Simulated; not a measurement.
## LiNbO3: band-structure calculation

System: LiNbO3 (10 atoms in the cell).
Method: DFT, r2SCAN+rVV10, plane waves, PAW, no spin polarisation.

The structure was built on a prototype by a generator; it need not be a known phase. The geometry comes from this level: r2scan-rvv10. Figures and captions count atoms from 1; the log counts them from 0 in places.

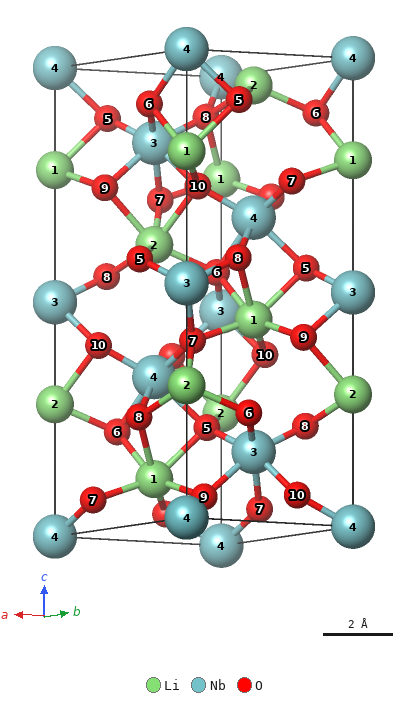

**Figure 1.** The structure (ball-and-stick view of the cell 3 times as large as that of the calculation, set on its symmetry axes, seen at an oblique angle; atoms are numbered from 1 in the order of the input).

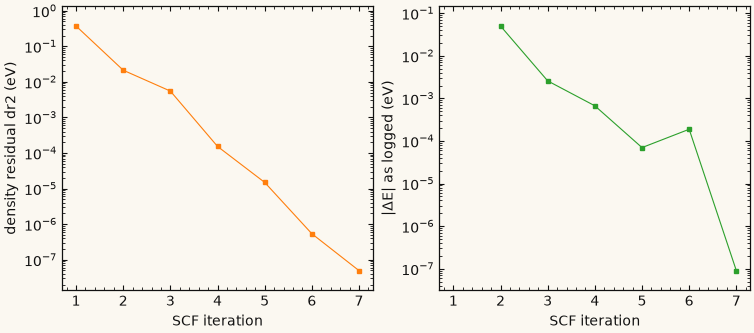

**Figure 2.** Convergence of the self-consistent field: density residual dr2 and size of the energy change against the SCF iteration. The residual falls at every step.

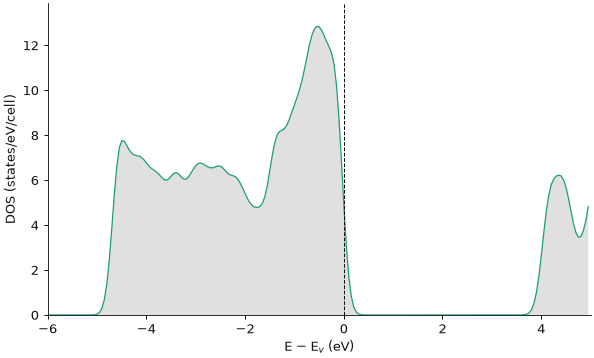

**Figure 3.** Density of states (the curve is built from the levels of the k mesh with Gaussians 0.3 eV wide, which also blur the band edges), with energies from the valence-band top. There is a gap of 4.00 eV on the k-point mesh. Small ripples come from the finite k-point mesh.

The input that produced these results follows, with the program's output.

## Input file
```yaml
crystal:
  lattice:
    - [2.558128941, 1.4769364327, 4.6128340477]
    - [-2.558128941, 1.4769364327, 4.6128340477]
    - [0.0, -2.9538728654, 4.6128340477]
  atoms:
    - { symbol: Li, position: [0.7821784742, 0.7821784742, 0.7821784742] }
    - { symbol: Li, position: [0.2821784742, 0.2821784742, 0.2821784742] }
    - { symbol: Nb, position: [0.5000172403, 0.5000172403, 0.5000172403] }
    - { symbol: Nb, position: [1.0000172403, 1.0000172403, 1.72403e-05] }
    - { symbol: O, position: [0.60603436, 0.2189541641, 0.8648157614] }
    - { symbol: O, position: [0.8648157614, 0.60603436, 0.2189541641] }
    - { symbol: O, position: [0.10603436, 0.3648157614, 0.7189541641] }
    - { symbol: O, position: [0.2189541641, 0.8648157614, 0.60603436] }
    - { symbol: O, position: [0.7189541641, 0.10603436, 0.3648157614] }
    - { symbol: O, position: [0.3648157614, 0.7189541641, 0.10603436] }
kpoints:
  mp_grid: { grid: [8, 8, 8] }
  band_path:
    path:
      - [0.0, 0.0, 0.0]
      - [-0.5, -0.5, -0.5]
      - [-0.5, -0.2350100834, -0.7649899166]
      - [-0.2350100834, 0.2350100834, -0.5]
      - [0.0, 0.0, -0.5]
      - [0.0, 0.3675050417, -0.3675050417]
      - [-0.3675050417, 0.0, -0.6324949583]
      - [-0.5, 0.0, -0.5]
    npoints: 1
hamiltonian:
  xc: r2scan
  dispersion: rvv10
scf:
  occupations: { method: fermi_dirac, width: 0.03 }
  n_extra_bands: 6
output:
  forces: true
  stress: true
  eigenvalues: true
```

Launched with:
```bash
dft run input.yaml --threads 4 --pin off --max-ram 4608MiB --backend cpu --events-out ev --progress --plain --runs-dir out
```

## Log
```
scf.n_extra_bands = 6 over 34 filled bands (N_el = 68.0): the run solves 40 bands
Engine: dft, aarch64-unknown-linux-gnu
Pseudopotentials: kind: paw
Pseudopotential: Li, paw, valence charge 3, recommended cutoff 500 eV (meta_gga), Li.paw
Pseudopotential: Nb, paw, valence charge 13, recommended cutoff 500 eV (meta_gga), Nb.paw
Pseudopotential: O, paw, valence charge 6, recommended cutoff 500 eV (meta_gga), O.paw
Functional definition: r2SCAN+rVV10
  parameter k0 = 0.174
  parameter k1 = 0.065
  parameter a1 = 4.9479
  exchange = r2scan_x(k0 = k0, k1 = k1, a1 = a1)
  correlation = r2scan_c + rvv10(11.95, 0.0093)
Crystal: 10 atoms, lattice volume = 104.569 Å³
Basis set: ecut = 500 eV, 2633 PW (Γ), exchange–correlation on 180×180×180 points (64 copies of the dense FFT grid, shifted against one another)
Bands: 40, of which v1, the nominal top of the filled ones, is band 34 counted from 1 (33 counted from 0)
Symmetry: 6 space group operations
Space group: R3c (ITA 161), of the structure as read, at distance tolerance 4.7e-5 Å
k-points: 65 of 512 (time reversal used)
Non-local potential: Li, projectors of the file, l = 0: 3, l = 1: 2, l = 2: 1
Non-local potential: Nb, projectors of the file, l = 0: 3, l = 1: 2, l = 2: 2, l = 3: 1
Non-local potential: O, projectors of the file, l = 0: 2, l = 1: 2, l = 2: 1
PAW form: soft (Blöchl's): semilocal exchange-correlation on the pseudo side does not see the compensation charge
rVV10 density: all electrons in the spheres
PAW frozen core: Nb, regenerated for the run's functional (the file was generated under x = pbe(κ = 0.804, μ = 0.2195149727645171), c = pbe(β = 0.06672455060314922))
PAW frozen core: O, regenerated for the run's functional (the file was generated under x = pbe(κ = 0.804, μ = 0.2195149727645171), c = pbe(β = 0.06672455060314922))
PAW one-centre angular grid: Li, 302 points (default); XC on 327 of its mesh's 2665 points in the sphere
PAW one-centre angular grid: Nb, 590 points (default); XC on 160 Gauss nodes
PAW one-centre angular grid: O, 302 points (default); XC on 160 Gauss nodes
Initial density: superposition of atomic densities (neutral atoms: chi_scale 0, normalization atom), corrected by the library's trained network
Initial wavefunctions: pseudopotential atomic-orbital guess
Functional: x = r2scan, c = r2scan + rvv10(b = 11.95, C = 0.0093); τ floored in thin density (d = 2e-4 eV/Å³)
SCF iter   1: F=—  HF=-12956.583118 eV  |F-HF|=—  |Δ(HF+E_count)|=         —  Δρ=1.55e-2  dr2=3.70e-1  dr2_τ=5.69e-1  ethr=1.77e-3  ⟨swp⟩=6.1  Hψ=10197  notcnv=0
preconditioner: auto → Resta (q_TF=auto, 2.539 Å⁻¹)  ε∞=6.1  [insulator: Δε(μ)=4.346 eV  Ē_g=11.147 eV  σ=0.030 eV  W_gap=1.00  n_scr=26 (ndim 8)  ℏωp=25.2 eV  f_vac=0.016  D(μ)=0.00/eV (n_scr^D=0)  ε∞_Penn≈6.1]
SCF iter   2: F=—  HF=-12956.632975 eV  |F-HF|=—  |Δ(HF+E_count)|=   4.99e-2  Δρ=7.07e-3  dr2=2.12e-2  dr2_τ=1.89e-2  ethr=5.43e-4  ⟨swp⟩=2.9  Hψ=4898  notcnv=0  defer=113
SCF iter   3: F=—  HF=-12956.630403 eV  |F-HF|=—  |Δ(HF+E_count)|=   2.57e-3  Δρ=2.82e-3  dr2=5.49e-3  dr2_τ=5.20e-4  ethr=3.12e-5  ⟨swp⟩=2.0  Hψ=4324  notcnv=0  defer=113
SCF iter   4: F=—  HF=-12956.629734 eV  |F-HF|=—  |Δ(HF+E_count)|=   6.68e-4  Δρ=5.00e-4  dr2=1.53e-4  dr2_τ=2.46e-5  ethr=8.08e-6  ⟨swp⟩=2.0  Hψ=3934  notcnv=0  defer=113
SCF iter   5: F=—  HF=-12956.629804 eV  |F-HF|=—  |Δ(HF+E_count)|=   6.98e-5  Δρ=1.10e-4  dr2=1.49e-5  dr2_τ=2.23e-6  ethr=2.24e-7  ⟨swp⟩=2.0  Hψ=4133  notcnv=0  defer=113
SCF iter   6: F=—  HF=-12956.629992 eV  |F-HF|=—  |Δ(HF+E_count)|=   1.88e-4  Δρ=2.12e-5  dr2=5.38e-7  dr2_τ=8.82e-8  ethr=2.19e-8  ⟨swp⟩=2.0  Hψ=3610  notcnv=0  defer=113
SCF iter   7: F=-12956.629993 eV  HF=-12956.629993 eV  |F-HF|=1.46e-8  |Δ(HF+E_count)|=   9.01e-8  Δρ=6.14e-6  dr2=4.94e-8  dr2_τ=4.67e-9  ethr=1.47e-10  ⟨swp⟩=8.9  Hψ=10197  notcnv=0
SCF 1 converged in 7 iterations: F = -12956.629993 eV  dr2 = 4.94e-8
  greatest PAW one-centre occupation: 1.001 electrons in one spin orbital (limit 2), on the Nb atom at site 3 (counted from 0), in its partial waves of l = 0
NSCF: frozen V_eff on 8 k-points
SCF converged after 7 iterations
Free energy (F): -12956.629993 eV
Harris-Foulkes:  -12956.629993 eV  (|F-HF|=1.46e-8)
Internal energy: -12956.629993 eV  (E = F + TS)
E sigma→0 (E₀):  -12956.629993 eV
Fermi energy:    9.046235 eV
--- Per-component energies (eV) ---
  E_band       = -572.386128
  E_kinetic    = 1891.537065
  E_local      = -4212.021998  (includes V_loc(G=0)·N_el)
  E_nonlocal   = 444.593441
  E_hartree    = 1418.373621
  E_xc         = -799.589786
  E_vxc        = -1140.966868  (∫ρ·V_xc dr)
  E_paw        = -7180.190114  (= ΣΔE_a)
  E_vpaw       = -464.836275  (= ΣTr[D̂ρ^β])
  E_aug_tail   = 0.004443  (compensation charges beyond the density's cutoff)
  E_vtau       = 72.550685  (kinetic-family band-sum trace: ∫τ·v_τ [+ j·A + Jᵃ·Aᵃ] dr)
  E_ewald      = -4518.760158
  E_core_change = -0.576507  (= ΣΔE_core)
  E_smearing   = -0.000000  (= −TS)
  E_closure    = -0.000000  (closes the sum)
  Σ components = -12956.629993   (vs F -12956.629993, Δ=0.00e0)
--- Forces (eV/Å), atoms counted from 1 ---
  atom   1  Li     0.00000000    -0.00000000     0.00223416
  atom   2  Li    -0.00000000    -0.00000000     0.00223416
  atom   3  Nb    -0.00000000     0.00000000    -0.00118567
  atom   4  Nb     0.00000000     0.00000000    -0.00118567
  atom   5  O      0.00131686    -0.00305549    -0.00035679
  atom   6  O      0.00198770     0.00266817    -0.00035679
  atom   7  O     -0.00198770     0.00266817    -0.00035679
  atom   8  O     -0.00330456     0.00038731    -0.00035679
  atom   9  O     -0.00131686    -0.00305549    -0.00035679
  atom  10  O      0.00330456     0.00038731    -0.00035679
  max |Σ_I F_I| component: 4.37e-5 eV/Å
--- Stress (GPa, compression-positive) ---
        0.037512       0.000000       0.000000
        0.000000       0.037512      -0.000000
        0.000000      -0.000000       0.033699
  P = ⅓ Tr σ = 0.0362 GPa (0.362 kbar)
--- Band table (eV; the first three rows and the last of 65) ---
  k-point 0: bands = ["-48.7707", "-48.7531", "-36.4812", "-36.4781", "-24.3710", "-24.3710", "-24.2867", "-24.1875", "-24.1875", "-24.0713", "-10.9179", "-10.2632", "-10.2632", "-9.3176", "-9.0865", "-9.0865", "2.5101", "2.5101", "2.7345", "2.8199", "2.8199", "3.8287", "4.9097", "4.9848", "4.9848", "5.7239", "6.1758", "6.1758", "6.3368", "6.3368", "6.4231", "6.5023", "7.0293", "7.0293", "11.1095", "11.1095", "11.5503", "12.6301", "12.6301", "12.8261"]
  k-point 1: bands = ["-48.7701", "-48.7537", "-36.4811", "-36.4783", "-24.3655", "-24.3645", "-24.2782", "-24.1957", "-24.1949", "-24.0794", "-10.8536", "-10.2272", "-10.2256", "-9.3592", "-9.1500", "-9.1391", "2.4543", "2.5240", "2.8435", "2.9642", "2.9842", "3.8391", "4.7117", "4.8203", "4.8690", "5.7301", "6.0400", "6.1719", "6.2756", "6.4705", "6.4922", "6.6023", "6.9418", "6.9675", "11.1320", "11.1393", "11.5313", "12.6054", "12.7459", "12.7920"]
  k-point 2: bands = ["-48.7681", "-48.7556", "-36.4808", "-36.4786", "-24.3489", "-24.3456", "-24.2544", "-24.2186", "-24.2159", "-24.1025", "-10.6700", "-10.1243", "-10.1179", "-9.4852", "-9.3214", "-9.2833", "2.4807", "2.6284", "3.0335", "3.3014", "3.3743", "3.8947", "4.2313", "4.4841", "4.5965", "5.6068", "5.7532", "6.1800", "6.3060", "6.5193", "6.5815", "6.6228", "6.8253", "6.9633", "11.1296", "11.2527", "11.7070", "12.3774", "12.7848", "12.8329"]
  k-point 64: bands = ["-48.7619", "-48.7619", "-36.4797", "-36.4797", "-24.2812", "-24.2812", "-24.2812", "-24.2812", "-24.1829", "-24.1829", "-10.1561", "-10.1561", "-9.7033", "-9.7033", "-9.7033", "-9.7033", "3.4792", "3.4792", "3.4792", "3.4792", "3.7466", "3.7466", "4.3615", "4.3615", "4.3615", "4.3615", "4.7864", "4.7864", "6.3808", "6.3808", "6.7399", "6.7399", "6.7399", "6.7399", "12.1502", "12.1502", "12.3494", "12.3494", "12.3494", "12.3494"]
```

## File bands.tsv
```
# k_distance	band_0	band_1	band_2	band_3	band_4	band_5	band_6	band_7	band_8	band_9	band_10	band_11	band_12	band_13	band_14	band_15	band_16	band_17	band_18	band_19	band_20	band_21	band_22	band_23	band_24	band_25	band_26	band_27	band_28	band_29	band_30	band_31	band_32	band_33	band_34	band_35	band_36	band_37	band_38	band_39
# fermi_ev = 9.046235
# lock_threshold_ev = 1e-6
# [0, 0, 0] at k_distance = 0.000000
# [-0.5, -0.5, -0.5] at k_distance = 0.681055
# [-0.5, -0.2350100834, -0.7649899166] at k_distance = 1.331914
# [-0.2350100834, 0.2350100834, -0.5] at k_distance = 1.871064
# [0, 0, -0.5] at k_distance = 2.448287
# [0, 0.3675050417, -0.3675050417] at k_distance = 2.958695
# [-0.3675050417, 0, -0.6324949583] at k_distance = 3.435437
# [-0.5, 0, -0.5] at k_distance = 3.760866
# levels_relative_to = fermi_ev
# free_energy_ev = -12956.629993
# largest_residual_norms_ev = 2.433e-4 2.520e-4 5.275e-4 5.789e-4 1.658e-4 1.737e-4 1.649e-4 1.777e-4 1.727e-4 1.708e-4 3.872e-4 4.155e-4 3.984e-4 5.823e-4 7.080e-4 8.001e-4 7.346e-4 9.273e-4 9.392e-4 7.832e-4 8.217e-4 3.304e-4 3.320e-4 3.265e-4 3.653e-4 3.270e-4 3.671e-4 3.261e-4 3.515e-4 3.632e-4 3.506e-4 3.885e-4 4.058e-4 4.382e-4 1.167e-3 1.234e-3 7.664e-4 1.035e-3 1.435e-3 1.897e-3
0.000000	-57.816981	-57.799317	-45.527433	-45.524376	-33.417283	-33.417283	-33.332920	-33.233743	-33.233743	-33.117533	-19.964113	-19.309472	-19.309472	-18.363870	-18.132716	-18.132716	-6.536183	-6.536183	-6.311760	-6.226288	-6.226288	-5.217511	-4.136509	-4.061462	-4.061462	-3.322349	-2.870457	-2.870457	-2.709452	-2.709452	-2.623098	-2.543936	-2.016921	-2.016921	2.063224	2.063224	2.504024	3.583850	3.583850	3.779902
0.681055	-57.808137	-57.808137	-45.525961	-45.525961	-33.327393	-33.327393	-33.327393	-33.327393	-33.229086	-33.229086	-19.202342	-19.202342	-18.749526	-18.749526	-18.749526	-18.749526	-5.566990	-5.566990	-5.566990	-5.566990	-5.299676	-5.299676	-4.684740	-4.684740	-4.684740	-4.684740	-4.259873	-4.259873	-2.665403	-2.665403	-2.306378	-2.306378	-2.306378	-2.306378	3.104001	3.104001	3.303137	3.303137	3.303137	3.303137
1.331914	-57.808083	-57.808083	-45.526022	-45.526022	-33.417475	-33.417475	-33.302969	-33.302969	-33.164107	-33.164107	-19.394472	-19.394472	-18.858002	-18.858002	-18.378626	-18.378626	-6.617660	-6.617660	-5.913170	-5.913170	-5.053708	-5.053708	-4.519881	-4.519881	-3.778108	-3.778108	-3.408678	-3.408678	-3.030151	-3.030151	-2.578488	-2.578488	-2.251893	-2.251893	2.332598	2.332598	3.185439	3.185439	3.671406	3.671406
1.871064	-57.808083	-57.808083	-45.526022	-45.526022	-33.417475	-33.417475	-33.302969	-33.302969	-33.164107	-33.164107	-19.394472	-19.394472	-18.858002	-18.858002	-18.378626	-18.378626	-6.617660	-6.617660	-5.913170	-5.913170	-5.053708	-5.053708	-4.519881	-4.519881	-3.778108	-3.778108	-3.408678	-3.408678	-3.030151	-3.030151	-2.578488	-2.578488	-2.251893	-2.251893	2.332598	2.332598	3.185439	3.185439	3.671406	3.671406
2.448287	-57.808091	-57.808091	-45.526002	-45.526002	-33.334286	-33.334286	-33.328442	-33.328442	-33.224329	-33.224329	-19.130345	-19.130345	-18.818290	-18.818290	-18.724560	-18.724560	-6.084330	-6.084330	-5.808003	-5.808003	-5.282446	-5.282446	-4.797920	-4.797920	-4.235747	-4.235747	-3.791186	-3.791186	-2.461706	-2.461706	-2.292442	-2.292442	-2.190317	-2.190317	2.312797	2.312797	3.178266	3.178266	3.411072	3.411072
2.958695	-57.809096	-57.807063	-45.526218	-45.525829	-33.418376	-33.400928	-33.351465	-33.260174	-33.172651	-33.166024	-19.386373	-19.354352	-19.075679	-18.556802	-18.495866	-18.391672	-6.648939	-6.557148	-6.113155	-5.505410	-5.477449	-5.063157	-4.549970	-4.332776	-3.957564	-3.780197	-3.452440	-3.283482	-3.006672	-2.779712	-2.695853	-2.484912	-2.374762	-2.105323	1.998239	2.494549	3.130856	3.184948	3.627432	3.764392
3.435437	-57.809096	-57.807063	-45.526218	-45.525829	-33.418376	-33.400928	-33.351465	-33.260174	-33.172651	-33.166024	-19.386373	-19.354352	-19.075679	-18.556802	-18.495866	-18.391672	-6.648939	-6.557148	-6.113155	-5.505410	-5.477449	-5.063157	-4.549970	-4.332776	-3.957564	-3.780197	-3.452440	-3.283482	-3.006672	-2.779712	-2.695853	-2.484912	-2.374762	-2.105323	1.998239	2.494549	3.130856	3.184948	3.627432	3.764392
3.760866	-57.811020	-57.805146	-45.526590	-45.525452	-33.429976	-33.420618	-33.384003	-33.225266	-33.166481	-33.138958	-19.606203	-19.305676	-19.212874	-18.443252	-18.349096	-18.297614	-6.632853	-6.621569	-6.436818	-6.242878	-4.930057	-4.670549	-4.394267	-3.988482	-3.925596	-3.762623	-3.389632	-3.249632	-3.047583	-2.956678	-2.673973	-2.670819	-2.466269	-2.216957	2.139065	2.553130	3.046602	3.050453	3.707988	3.885453
```

## Results in brief

```csv
quantity,value
outcome,converged
space group (tolerance 0.01 Å),R3c (161)
electrons treated,68
free energy,−12956.6300 eV
Fermi energy,9.046 eV
gap on the k-point mesh,4.00 eV
pressure,0.04 GPa
largest force (length of the vector),0.003 eV/Å
hardware,"4 threads of Arm Neoverse V1, 112 GiB of memory available, shared host"
wall time,20 s (CPU time 79 s)
peak memory,0.87 GiB
```
